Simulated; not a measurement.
ZrSeS

The calculation's input:

```
crystal:
  lattice:
    - [1.846041355, 1.0658124733, 12.535782801]
    - [-1.846041355, 1.0658124733, 12.535782801]
    - [0.0, -2.1316249465, 12.535782801]
  atoms:
    - { symbol: Zr, position: [0.7532051885, 0.7532051885, 0.7532051885] }
    - { symbol: Zr, position: [0.2467948115, 0.2467948115, 0.2467948115] }
    - { symbol: Se, position: [0.6234496261, 0.6234496261, 0.6234496261] }
    - { symbol: Se, position: [0.3765503739, 0.3765503739, 0.3765503739] }
    - { symbol: S, position: [0.1234188204, 0.1234188204, 0.1234188204] }
    - { symbol: S, position: [0.8765811796, 0.8765811796, 0.8765811796] }
kpoints:
  mp_grid: { grid: [8, 8, 8] }
hamiltonian:
  xc: r2scan
  dispersion: rvv10
scf:
  occupations: { method: fermi_dirac, width: 0.03 }
relax:
  f_tol: 0.01
  cell: {}
  max_steps: 120
output:
  write_density: true
  write_potential: true
  elf: true
  volumetric_format: npy
```

Run with:

```sh
dft run input.yaml --threads 2 --pin off --max-ram 2211MiB --backend cpu --events-out ev --progress --plain --runs-dir out
```

Below, planes, directions and counts refer to the conventional cell (a = 3.74 Å, b = 3.74 Å, c = 36.99 Å, α = 90.00°, β = 90.00°, γ = 120.00°).

The fields are those of the run's last geometry, not of the input's.

Space group R-3m; a cell that goes back to a database of computed crystals (as listed there, or changed since), not necessarily the ambient phase; started from the YOF-166 prototype, which need not be the ambient phase.

All numbers below come from DFT, r2SCAN+rVV10, plane waves, PAW.

Core electrons are frozen (PAW), and the valence fields are smoothed inside the atomic spheres.

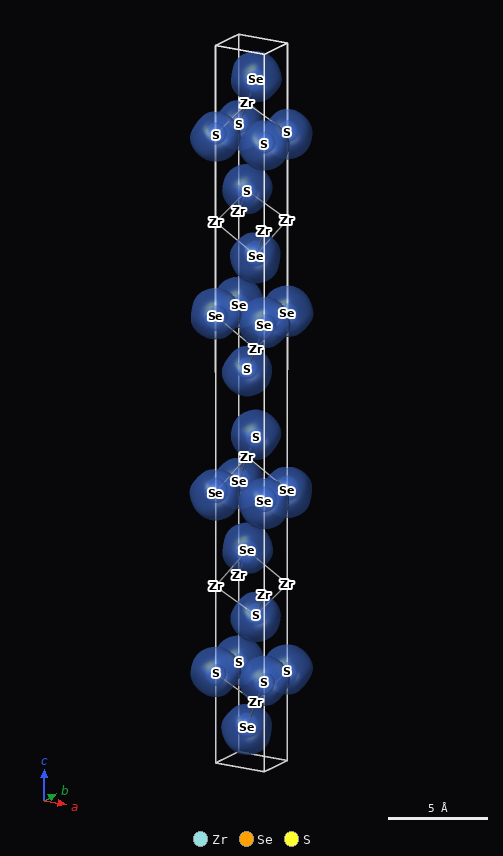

Figure 1. Isosurface of the electron localisation function at 0.7 (blue), seen slightly off an axis. Only the valence region is drawn (cores and ρ < 0.01 e/Å³ removed). Sticks mark near contacts.

> What do the ELF domains correspond to?

At this value the surface marks out six regions wrapped around S (the valence shell of each) and six regions wrapped around Se (the valence shell of each), counted in one cell of 18 atoms. Any copies at cell faces, edges or corners count once. Profiles from the grid: Zr–S (2.56 Å): the ELF peaks at about 0.85 in the valence shell of S, 0.8 Å from its nucleus, and is about 0.40 at the midpoint. Zr–Se (2.70 Å): the ELF is about 0.45 at the midpoint.

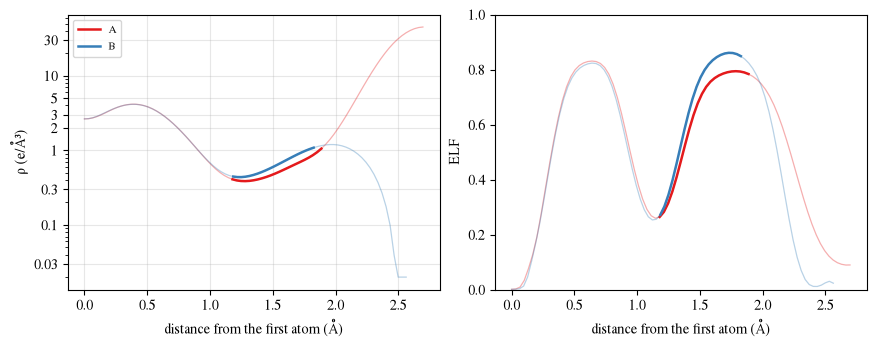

Figure 2. Valence pseudo-density and electron localisation function along straight lines between neighbouring atoms. Thin, pale parts lie inside the atomic spheres.

> Which curve belongs to which contact (Zr–S and Zr–Se)? The first atom named is at distance zero.

Curve A: Zr–Se (2.70 Å): ρ at the midpoint is about 0.4 e/Å³; the ELF is about 0.45 at the midpoint. Curve B: Zr–S (2.56 Å): the density is about 0.44 e/Å³ at the midpoint; the ELF peaks at about 0.85 in the valence shell of S, 0.8 Å from its nucleus, and is about 0.40 at the midpoint.

> Does the calculation give a band gap?

It is gapped, with a Kohn–Sham gap of 0.77 eV at the computed k-points, an upper bound to the gap of this method.

The r2SCAN+rVV10 relaxation behind this (6 atoms in its input) took 3.1 min of wall time on 2 threads of Arm Neoverse V2, with a peak memory of 1.2 GiB. The host was shared with other jobs. The program was a development build.
